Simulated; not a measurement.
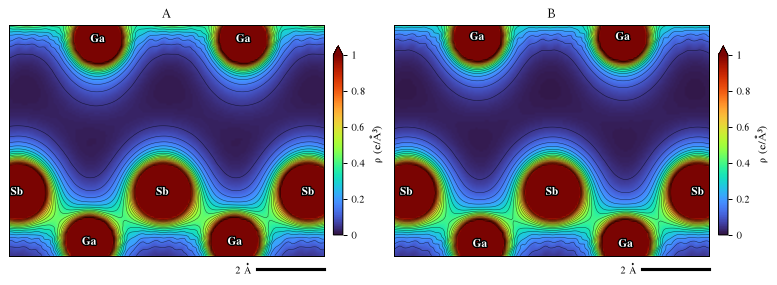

GaSb. The valence charge density (pseudo) of two cells that differ in size and shape, on the (101̄) plane of each (indices in the axes of the calculation cell), at one length scale and on one colour scale; one has 27.5 and the other 29.3 Å³ an atom.

Method: DFT, PBE, plane waves, PAW.

The larger cell:

```
Ga Sb
1.0
    -0.03066    3.06588    3.06588
     3.06588   -0.03066    3.06588
     3.06588    3.06588   -0.03066
Ga Sb
1 1
Direct
  0.99934 0.99934 0.99934
  0.25066 0.25066 0.25066
```

The smaller cell: a = 4.333 Å, b = 4.333 Å, c = 4.333 Å, α = 58.06°, β = 58.06°, γ = 58.06°.

Q: Which is the denser cell? Describe the effect of the change.

A: Panel A is the smaller cell, by 6 % in volume. From the larger cell to the smaller, the shortest Ga–Sb contact goes from 2.66 to 2.60 Å, and the density at its midpoint from 0.42 to 0.45 e/Å³; the pressure goes from 1.2 to 4.8 GPa.

Run times: of two timed runs behind this (PBE single point; inputs of 2 atoms), the shorter took 2.7 s of wall time and the longer 3 s, on 2 threads of AMD EPYC 7R13 (Zen 3). The hosts were shared, so the times are rough. The program was a development build.
